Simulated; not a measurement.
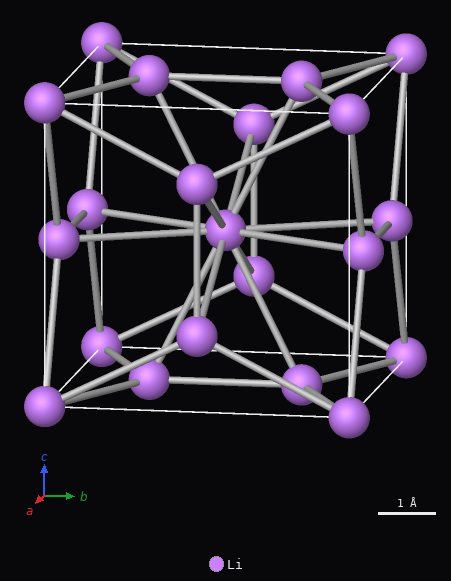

Normal modes of crystalline Li (a generated structure), at the zone centre. The picture is a ball-and-stick view of the cell of the calculation, seen slightly off an axis.

Level of theory: DFT PBE, scalar-relativistic, plane waves, PAW. Settings: plane-wave cutoff 420 eV; k-point mesh 8 × 8 × 8; occupations fermi dirac; smearing width 0.15 eV; no spin polarisation.

The frequencies depend somewhat on the k-mesh and the smearing.

Q: Give the spectrum at this point.

A: The calculation's cell holds 8 atoms, so there are 21 optical modes, in 8 levels. The optical modes span 2T₁u + 2T₂u + T₁g + T₂g + A₂g + E_g. No level is unstable.

```json
{"level": "1", "symmetry": "T₁u", "frequency (cm⁻¹)": "132", "activity": "infrared-active"}
{"level": "2", "symmetry": "T₂u", "frequency (cm⁻¹)": "142", "activity": "silent"}
{"level": "3", "symmetry": "T₁g", "frequency (cm⁻¹)": "176", "activity": "silent"}
{"level": "4", "symmetry": "T₂g", "frequency (cm⁻¹)": "196", "activity": "Raman-active"}
{"level": "5", "symmetry": "T₂u", "frequency (cm⁻¹)": "287", "activity": "silent"}
{"level": "6", "symmetry": "T₁u", "frequency (cm⁻¹)": "289", "activity": "infrared-active"}
{"level": "7", "symmetry": "A₂g", "frequency (cm⁻¹)": "382", "activity": "silent"}
{"level": "8", "symmetry": "E_g", "frequency (cm⁻¹)": "394", "activity": "Raman-active"}
```

In this calculation the crystal has no gap, so free carriers would screen its infrared response.

The displacement patterns (one member of each degenerate set), 6 of the levels:

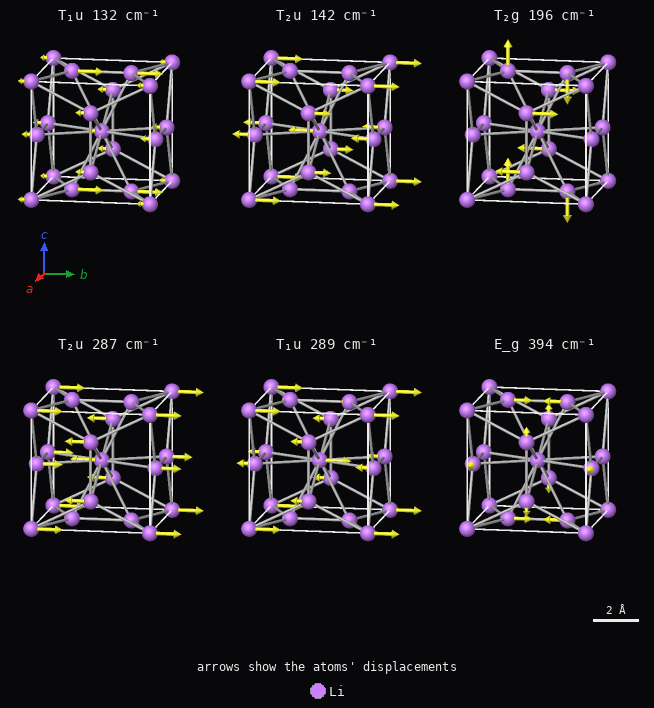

Cost: the PBE phonon run behind this took 37 s of wall time on 4 threads of Arm Neoverse V1, with a peak memory of 1.6 GiB. Command: `dft run input.yaml --threads 4 --pin off --max-ram 8192MiB --backend cpu --events-out ev --progress --plain --runs-dir out`. The host was shared, so the time is rough. The program was a development build.
